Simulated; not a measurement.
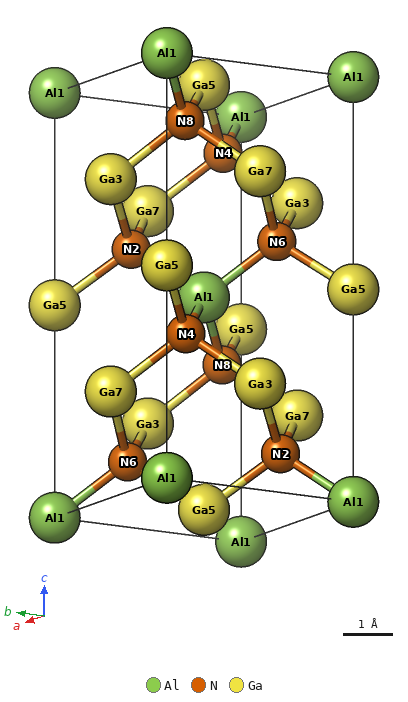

**Figure 1.** The input geometry (ball-and-stick view of the cell 2 times as large as that of the calculation, set on its symmetry axes, seen at an oblique angle; atoms are numbered from 1 in the order of the input). An atom can appear more than once, as a periodic image. Near neighbours in the periodic cell (some may lie outside the picture): Al has 4 N at 1.89 Å; N has 1 Al at 1.89 Å and 3 Ga at 1.95 Å; Ga has 4 N at 1.95 Å.

Run report: AlGa$_{3}$N$_{4}$, band-structure calculation

AlGa$_{3}$N$_{4}$ (I-42m, 8 atoms in the cell), computed with DFT, PBE, plane waves, PAW, no spin polarisation.

The structure was built on a prototype by a generator; it need not be a known phase. The geometry comes from this level: r2SCAN. Figures and captions count atoms from 1; the log counts them from 0 in places.

## Input file
```yaml
crystal:
  lattice:
    - [-2.232954127, 2.232954127, 4.4640314328]
    - [2.232954127, -2.232954127, 4.4640314328]
    - [2.232954127, 2.232954127, -4.4640314328]
  atoms:
    - { symbol: Al, position: [0.0, 0.0, 0.0] }
    - { symbol: "N", position: [0.3662030331, 0.3662030331, 0.4877250377] }
    - { symbol: Ga, position: [0.75, 0.25, 0.5] }
    - { symbol: "N", position: [0.1215220045, 0.6337969669, 0.0] }
    - { symbol: Ga, position: [0.5, 0.5, 0.0] }
    - { symbol: "N", position: [0.8784779955, 0.8784779955, 0.5122749623] }
    - { symbol: Ga, position: [0.25, 0.75, 0.5] }
    - { symbol: "N", position: [0.6337969669, 0.1215220045, 0.0] }
kpoints:
  mp_grid: { grid: [8, 8, 8] }
  band_path:
    path:
      - [[0.0, 0.0, 0.0], [1.586939978725e-17, -1.586939978725e-17, 0.5], [0.25, 0.25, 0.25], [-2.403720986035e-17, 0.5, 2.403720986035e-17], [0.0, 0.0, 0.0], [0.5, 0.5, -0.5], [0.3125525650368, 0.6874474349632, -0.3125525650368]]
      - [[-0.3125525650368, 0.3125525650368, 0.3125525650368], [0.0, 0.0, 0.0]]
      - [[1.586939978725e-17, -1.586939978725e-17, 0.5], [-0.1251051300735, 0.1251051300735, 0.5]]
      - [[0.5, 0.5, -0.1251051300735], [0.5, 0.5, -0.5]]
    npoints: 10
hamiltonian:
  xc: pbe
scf:
  occupations: { method: fermi_dirac, width: 0.02 }
  n_extra_bands: 6
output:
  forces: true
  stress: true
  eigenvalues: true
  write_density: true
  write_potential: true
  elf: true
  volumetric_format: npy
```

Machine: 4 threads of AMD EPYC (Zen 5), 32 GiB of memory available, shared host.

Run as:
```bash
dft run input.yaml --threads 4 --pin off --max-ram 6451MiB --backend cpu --events-out ev --progress --plain --runs-dir out
```

## Log
```
scf.n_extra_bands = 6 over 31 filled bands (N_el = 62.0): the run solves 37 bands
Engine: dft, x86_64-unknown-linux-gnu
Pseudopotentials: kind: paw
Pseudopotential: Al, paw, valence charge 3, recommended cutoff 420 eV (normal), Al.paw
Pseudopotential: N, paw, valence charge 5, recommended cutoff 420 eV (normal), N.paw
Pseudopotential: Ga, paw, valence charge 13, recommended cutoff 420 eV (normal), Ga.paw
Functional definition: PBE
  parameter kappa = 0.804
  parameter beta = 0.06672455060314922
  exchange = pbe_x(kappa = kappa, mu = beta*pi^2/3)
  correlation = pbe_c(beta = beta)
Crystal: 8 atoms, lattice volume = 89.032 Å³
Basis set: ecut = 420 eV, 1743 PW (Γ), exchange–correlation on 80×80×80 points (8 copies of the dense FFT grid, shifted against one another)
Bands: 37, of which v1, the nominal top of the filled ones, is band 31 counted from 1 (30 counted from 0)
Symmetry: 8 space group operations
Space group: I-42m (ITA 121), of the structure as read, at distance tolerance 4.5e-5 Å
k-points: 59 of 512 (time reversal used)
Non-local potential: Al, projectors of the file, l = 0: 2, l = 1: 2, l = 2: 1
Non-local potential: N, projectors of the file, l = 0: 2, l = 1: 2, l = 2: 1
Non-local potential: Ga, projectors of the file, l = 0: 2, l = 1: 2, l = 2: 3, l = 3: 1
PAW form: soft (Blöchl's): semilocal exchange-correlation on the pseudo side does not see the compensation charge
PAW one-centre angular grid: Al, 110 points (default); XC on 64 Gauss nodes
PAW one-centre angular grid: N, 110 points (default); XC on 64 Gauss nodes
PAW one-centre angular grid: Ga, 590 points (default); XC on 64 Gauss nodes
Initial density: superposition of atomic densities (neutral atoms: chi_scale 0, normalization atom), corrected by the library's trained network
Initial wavefunctions: pseudopotential atomic-orbital guess
Functional: x = pbe(κ = 0.804, μ = 0.2195149727645171), c = pbe(β = 0.06672455060314922)
SCF iter   1: F=—  HF=-13427.878046 eV  |F-HF|=—  |Δ(HF+E_count)|=         —  Δρ=9.60e-4  dr2=5.93e-4  ethr=1.77e-3  ⟨swp⟩=7.8  Hψ=9218  notcnv=0
preconditioner: auto → Resta (q_TF=auto, 2.569 Å⁻¹)  ε∞=5.0  [insulator: Δε(μ)=2.335 eV  Ē_g=15.533 eV  σ=0.020 eV  W_gap=1.00  n_scr=30 (ndim 8)  ℏωp=31.0 eV  f_vac=0.000  D(μ)=0.00/eV (n_scr^D=0)  ε∞_Penn≈5.0]
SCF iter   2: F=—  HF=-13427.878624 eV  |F-HF|=—  |Δ(HF+E_count)|=   5.79e-4  Δρ=5.47e-4  dr2=1.54e-4  ethr=9.56e-7  ⟨swp⟩=2.0  Hψ=4526  notcnv=0  defer=24
SCF iter   3: F=—  HF=-13427.878791 eV  |F-HF|=—  |Δ(HF+E_count)|=   1.66e-4  Δρ=1.75e-4  dr2=2.45e-5  ethr=2.49e-7  ⟨swp⟩=2.0  Hψ=3798  notcnv=0  defer=24
SCF iter   4: F=—  HF=-13427.878796 eV  |F-HF|=—  |Δ(HF+E_count)|=   5.14e-6  Δρ=7.07e-5  dr2=3.46e-6  ethr=3.95e-8  ⟨swp⟩=2.0  Hψ=3905  notcnv=0  defer=24
SCF iter   5: F=—  HF=-13427.878797 eV  |F-HF|=—  |Δ(HF+E_count)|=   1.41e-6  Δρ=2.79e-5  dr2=5.65e-7  ethr=5.58e-9  ⟨swp⟩=2.0  Hψ=3031  notcnv=0  defer=24
SCF iter   6: F=-13427.878797 eV  HF=-13427.878797 eV  |F-HF|=2.73e-8  |Δ(HF+E_count)|=   6.21e-8  Δρ=7.84e-6  dr2=4.12e-8  ethr=1.61e-10  ⟨swp⟩=12.2  Hψ=15202  notcnv=0
SCF 1 converged in 6 iterations: F = -13427.878797 eV  dr2 = 4.12e-8
  Residual-converged pass: ⟨swp⟩=1.0  Hψ=2419  notcnv=0  max |occ|·‖R‖ = 7.1e-9 eV (tolerance 1.0e-8 eV)  dr2=4.12e-8  dr2_onsite=5.41e-9  max |Δocc| = 0.0e0
  greatest PAW one-centre occupation: 0.995 electrons in one spin orbital (limit 2), on the Ga atom at site 2 (counted from 0), in its partial waves of l = 2
```

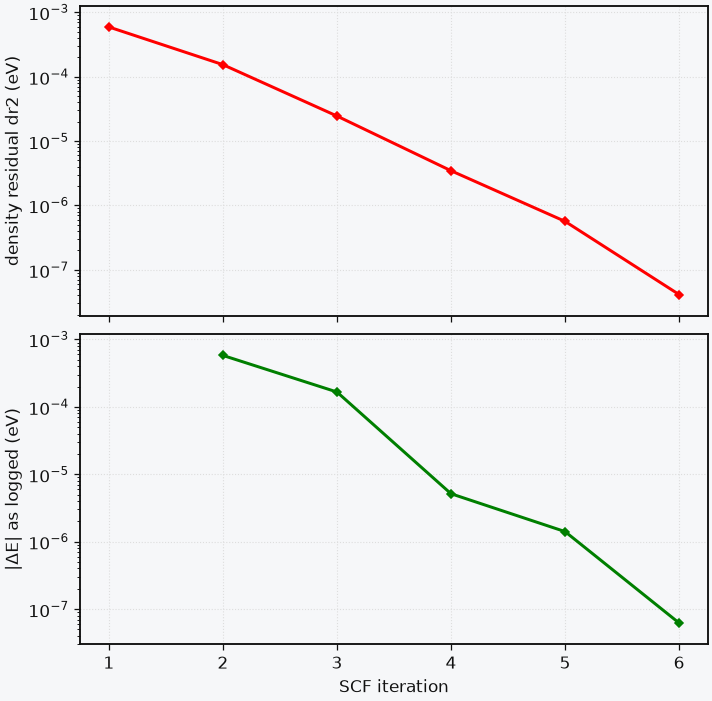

**Figure 2.** Convergence of the self-consistent field: density residual dr2 and size of the energy change against the SCF iteration. The residual falls at every step.

```
NSCF: frozen V_eff on 94 k-points
SCF converged after 6 iterations
Free energy (F): -13427.878797 eV
Harris-Foulkes:  -13427.878797 eV  (|F-HF|=2.73e-8)
Internal energy: -13427.878797 eV  (E = F + TS)
E sigma→0 (E₀):  -13427.878797 eV
Fermi energy:    10.256482 eV
--- Per-component energies (eV) ---
  E_band       = -10.186168
  E_kinetic    = 901.623329
  E_local      = -6493.165430  (includes V_loc(G=0)·N_el)
  E_nonlocal   = 1478.636034
  E_hartree    = 2974.264065
  E_xc         = -488.530158
  E_vxc        = -510.774114  (∫ρ·V_xc dr)
  E_paw        = -6956.076337  (= ΣΔE_a)
  E_vpaw       = -1335.038364  (= ΣTr[D̂ρ^β])
  E_aug_tail   = 0.000202  (compensation charges beyond the density's cutoff)
  E_ewald      = -4844.630502
  E_smearing   = -0.000000  (= −TS)
  E_closure    = -0.000000  (closes the sum)
  Σ components = -13427.878797   (vs F -13427.878797, Δ=0.00e0)
--- Forces (eV/Å), atoms counted from 1 ---
  atom   1  Al     0.00000000     0.00000000     0.00000000
  atom   2  N     -0.04402270    -0.04402270    -0.04578109
  atom   3  Ga     0.00000000     0.00000000     0.00000000
  atom   4  N      0.04402270    -0.04402270     0.04578109
  atom   5  Ga    -0.00000000     0.00000000     0.00000000
  atom   6  N      0.04402270     0.04402270    -0.04578109
  atom   7  Ga     0.00000000     0.00000000     0.00000000
  atom   8  N     -0.04402270     0.04402270     0.04578109
  max |Σ_I F_I| component: 2.08e-17 eV/Å
--- Stress (GPa, compression-positive) ---
        5.829986      -0.000000       0.000000
       -0.000000       5.829986      -0.000000
       -0.000000      -0.000000       5.830715
  P = ⅓ Tr σ = 5.8302 GPa (58.302 kbar)
--- Band table (eV; the first three rows and the last of 59) ---
  k-point 0: bands = ["-6.6405", "-5.4087", "-5.4087", "-5.4039", "-4.1594", "-4.1594", "-4.1550", "-4.0943", "-4.0435", "-4.0058", "-3.9806", "-3.9806", "-3.9155", "-3.8961", "-3.8868", "-3.8520", "-2.4326", "-2.2048", "-2.2048", "3.1510", "3.6613", "4.1739", "5.2877", "5.6227", "5.6684", "5.6684", "6.6026", "6.6026", "9.0368", "9.0763", "9.0763", "11.4145", "12.5191", "15.3255", "15.3255", "15.8989", "17.7667"]
  k-point 1: bands = ["-6.5175", "-5.4399", "-5.4200", "-5.4053", "-4.1613", "-4.1544", "-4.1366", "-4.0749", "-4.0270", "-4.0150", "-3.9965", "-3.9895", "-3.9178", "-3.9129", "-3.8838", "-3.8621", "-2.3728", "-2.3478", "-2.3006", "3.2406", "3.4390", "3.9271", "5.2245", "5.4170", "5.9345", "6.4990", "6.5860", "6.7509", "8.1293", "8.8233", "9.0400", "12.2209", "13.1016", "15.4795", "15.5092", "16.3130", "17.2673"]
  k-point 2: bands = ["-6.2012", "-5.5175", "-5.4583", "-5.4165", "-4.1514", "-4.1416", "-4.0818", "-4.0541", "-4.0517", "-4.0174", "-3.9848", "-3.9736", "-3.9333", "-3.8980", "-3.8971", "-3.8673", "-2.6392", "-2.5053", "-2.3032", "2.8273", "3.0444", "3.7074", "4.9589", "6.1485", "6.2162", "6.7080", "7.0985", "7.4567", "7.5085", "8.1612", "8.9093", "13.4822", "14.1677", "16.0100", "16.1093", "16.1449", "16.4621"]
  k-point 58: bands = ["-5.9332", "-5.7822", "-5.4018", "-5.4018", "-4.1342", "-4.0760", "-4.0760", "-4.0582", "-4.0402", "-3.9843", "-3.9843", "-3.9637", "-3.9097", "-3.8617", "-3.8312", "-3.7982", "-3.7082", "-2.4383", "-2.4383", "3.0259", "3.4779", "5.4425", "6.2159", "6.6017", "6.6017", "6.6099", "6.6576", "7.5633", "7.5633", "7.8683", "7.8683", "12.5002", "12.5002", "13.9263", "14.0784", "15.6120", "16.2056"]
```

## File rho_z.tsv
```
# z_ang	rho[e/angstrom^3]
# format = dft-planar-average/11
# lattice	-2.232954127	2.232954127	4.464031433
# lattice	2.232954127	-2.232954127	4.464031433
# lattice	2.232954127	2.232954127	-4.464031433
# sites	8
# site	13	0.000000000	0.000000000	0.000000000
# site	7	1.089067636	1.089067636	1.092263803
# site	31	0.000000000	2.232954127	2.232015716
# site	7	1.143886491	-1.143886491	3.371767630
# site	31	0.000000000	0.000000000	4.464031433
# site	7	1.143886491	1.143886491	5.556295235
# site	31	2.232954127	0.000000000	2.232015716
# site	7	-1.143886491	1.143886491	3.371767630
0.000000	1.037219e0
0.136702	9.974552e-1
0.273403	8.921327e-1
0.410105	7.543613e-1
0.546807	6.179738e-1
0.683508	5.042122e-1
0.820210	4.199678e-1
0.956912	3.631968e-1
1.093613	3.288846e-1
1.230315	3.126732e-1
1.367016	3.122279e-1
1.503718	3.274360e-1
1.640420	3.607912e-1
1.777121	4.184648e-1
1.913823	5.109936e-1
2.050525	6.514330e-1
2.187226	8.483177e-1
2.323928	1.092647e0
2.460630	1.345639e0
2.597331	1.541897e0
2.734033	1.616479e0
2.870735	1.541897e0
3.007436	1.345639e0
3.144138	1.092647e0
3.280840	8.483177e-1
3.417541	6.514330e-1
3.554243	5.109936e-1
3.690944	4.184648e-1
3.827646	3.607912e-1
3.964348	3.274360e-1
4.101049	3.122279e-1
4.237751	3.126732e-1
4.374453	3.288846e-1
4.511154	3.631968e-1
4.647856	4.199678e-1
4.784558	5.042122e-1
4.921259	6.179738e-1
5.057961	7.543613e-1
5.194663	8.921327e-1
5.331364	9.974552e-1
```

## File v_z.tsv
```
# z_ang	v_es[eV]	v_tot[eV]
# format = dft-planar-average/11
# xc	pbe
# density_cutoff_ev	1680
# datasets	Al=:simpson_from_first_knot:soft	N=:simpson_from_first_knot:soft	Ga=:simpson_from_first_knot:soft
# lattice	-2.232954127	2.232954127	4.464031433
# lattice	2.232954127	-2.232954127	4.464031433
# lattice	2.232954127	2.232954127	-4.464031433
# sites	8
# site	13	0.000000000	0.000000000	0.000000000
# site	7	1.089067636	1.089067636	1.092263803
# site	31	0.000000000	2.232954127	2.232015716
# site	7	1.143886491	-1.143886491	3.371767630
# site	31	0.000000000	0.000000000	4.464031433
# site	7	1.143886491	1.143886491	5.556295235
# site	31	2.232954127	0.000000000	2.232015716
# site	7	-1.143886491	1.143886491	3.371767630
0.000000	2.529677e0	-8.798132e0
0.136702	2.644159e0	-8.650466e0
0.273403	2.979708e0	-8.229343e0
0.410105	3.510890e0	-7.585140e0
0.546807	4.194323e0	-6.770322e0
0.683508	4.971788e0	-5.836705e0
0.820210	5.777381e0	-4.853461e0
0.956912	6.532127e0	-3.927129e0
1.093613	7.137345e0	-3.194596e0
1.230315	7.511240e0	-2.763711e0
1.367016	7.611509e0	-2.683306e0
1.503718	7.430525e0	-2.955805e0
1.640420	6.991131e0	-3.548060e0
1.777121	6.326162e0	-4.410019e0
1.913823	5.503270e0	-5.447980e0
2.050525	4.618336e0	-6.538197e0
2.187226	3.757960e0	-7.576577e0
2.323928	2.999492e0	-8.482613e0
2.460630	2.409091e0	-9.191188e0
2.597331	2.036115e0	-9.645482e0
2.734033	1.908723e0	-9.802578e0
2.870735	2.036115e0	-9.645482e0
3.007436	2.409091e0	-9.191188e0
3.144138	2.999492e0	-8.482613e0
3.280840	3.757960e0	-7.576577e0
3.417541	4.618336e0	-6.538197e0
3.554243	5.503270e0	-5.447980e0
3.690944	6.326162e0	-4.410019e0
3.827646	6.991131e0	-3.548060e0
3.964348	7.430525e0	-2.955805e0
4.101049	7.611509e0	-2.683306e0
4.237751	7.511240e0	-2.763711e0
4.374453	7.137345e0	-3.194596e0
4.511154	6.532127e0	-3.927129e0
4.647856	5.777381e0	-4.853461e0
4.784558	4.971788e0	-5.836705e0
4.921259	4.194323e0	-6.770322e0
5.057961	3.510890e0	-7.585140e0
5.194663	2.979708e0	-8.229343e0
5.331364	2.644159e0	-8.650466e0
```

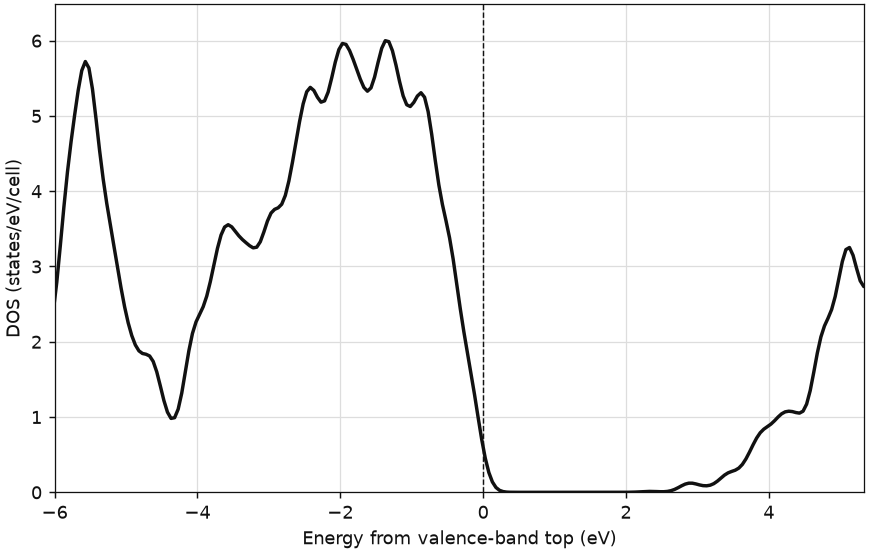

**Figure 3.** Density of states (the curve is built from the levels of the k mesh with Gaussians 0.3 eV wide, which also blur the band edges), with energies from the valence-band top. There is a gap of 2.34 eV on the k-point mesh. Small ripples come from the finite k-point mesh.

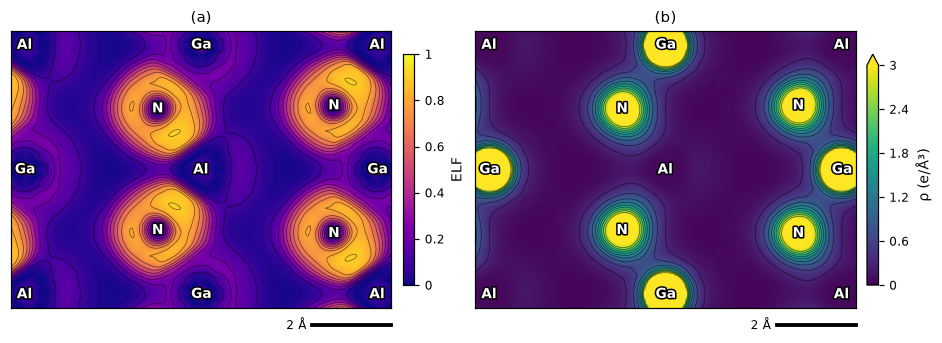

**Figure 4.** (a) electron localisation function; (b) valence pseudo-density on the (110) plane of the conventional cell. Atoms in the plane: Al, N and Ga. Al–N (1.89 Å): the density is about 0.7 e/Å³ at the midpoint; the ELF peaks at about 0.90 between the atoms (a shared but strongly polarised pair). Ga–N (1.95 Å): the density is about 0.74 e/Å³ at the midpoint; the ELF is about 0.45 at the midpoint. Away from the nuclei the density in this plane falls to 0.04 e/Å³ at its lowest. In a PAW calculation such maps are meaningful between the atoms, not at the nuclei.

## Key numbers

- outcome: converged
- space group (tolerance 0.01 Å): I-42m (121)
- electrons treated: 62
- free energy: −13427.8788 eV
- Fermi energy: 10.256 eV
- gap on the k-point mesh: 2.34 eV
- pressure: 5.83 GPa
- largest force (length of the vector): 0.077 eV/Å
- wall time: 3.4 s (CPU time 13 s)
- peak memory: 0.63 GiB

The cell is under a pressure of 5.8 GPa at this level, so it is not at its equilibrium volume.
